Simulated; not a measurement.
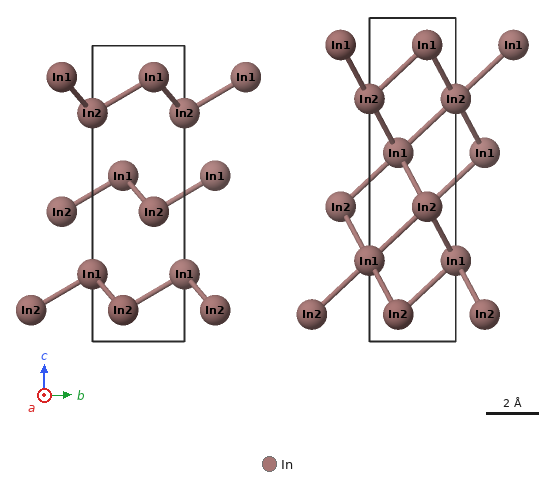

Two geometries of a crystal of In (built on the grey arsenic (A7)_166 type) (coarse preliminary run), drawn at one scale. One is the start of a relaxation, the other its converged end. The picture is a ball-and-stick view of the conventional cell (3 times the calculation's cell), seen along the a axis. Lengths and directions refer to the drawn axes.

Level of theory: DFT PBEsol, scalar-relativistic, plane waves, PAW. Settings: plane-wave cutoff 420 eV; k-point mesh 6 × 6 × 6; occupations gaussian; smearing width 0.1 eV; no spin polarisation; cell and atoms relaxed; force threshold 0.04 eV/Å; at most 70 steps.

Which of the two is the end point?

Answer. The right one is the relaxed one. Case: grey arsenic (A7) type (R-3m, No. 166). The largest moves relative to the cell, 0.28 Å, are those of In1 and In2. In1 goes along +c. The volume changes by −3.5 %, with a = b 4.096 → 3.846 Å (−6.1 %), c 11.393 → 12.465 Å (+9.4 %). Near-neighbour distances that change, for instance: In1–In2 3.377 → 3.041 Å, In1–In2 (another image) 2.741 → 3.040 Å. Among the angles between lasting bonds that change: In2–In1–In2 96.7° → 78.5°. The space group stays R-3m (No. 166). After 5 accepted moves (6 points after the start) the energy has fallen by 293 meV per atom. The largest force component goes from 1.8 to 0.0044 eV/Å. The pressure goes from 3.95 to −0.05 GPa. At 1 point the geometry stayed and the basis and grid were re-selected for the new cell (energy shift of 0.1 meV per atom at most each time).

The PBEsol cell relaxation behind this (2 atoms in its input) took 8.5 s on one thread (processor not recorded). The program was a development build.
